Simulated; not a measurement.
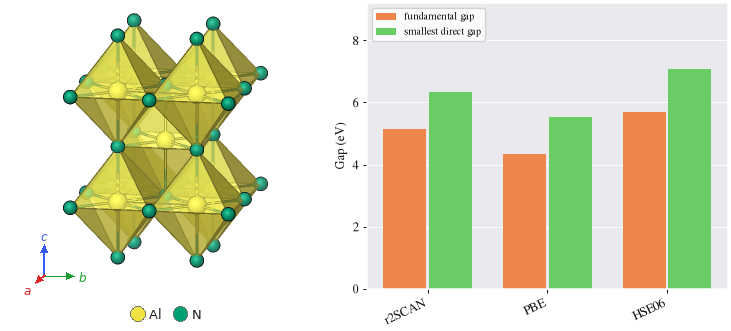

Gaps of AlN, space group Immm, 2 atoms in the cell, rocksalt type, shear (xy) strain −2.3%, at several levels of theory on one cell (plane waves and PAW; edges over the mesh and the special points).

How does the gap depend on the level, and does its kind change?

In rising order: PBE 4.33 eV, r2SCAN 5.14 eV and HSE06 5.70 eV. It is indirect at every level.

Time and hardware: 3 timed runs behind this (inputs of 2 atoms) took 0.73 to 15 s of wall time each, on 4 threads (processor not recorded). The program was a development build.
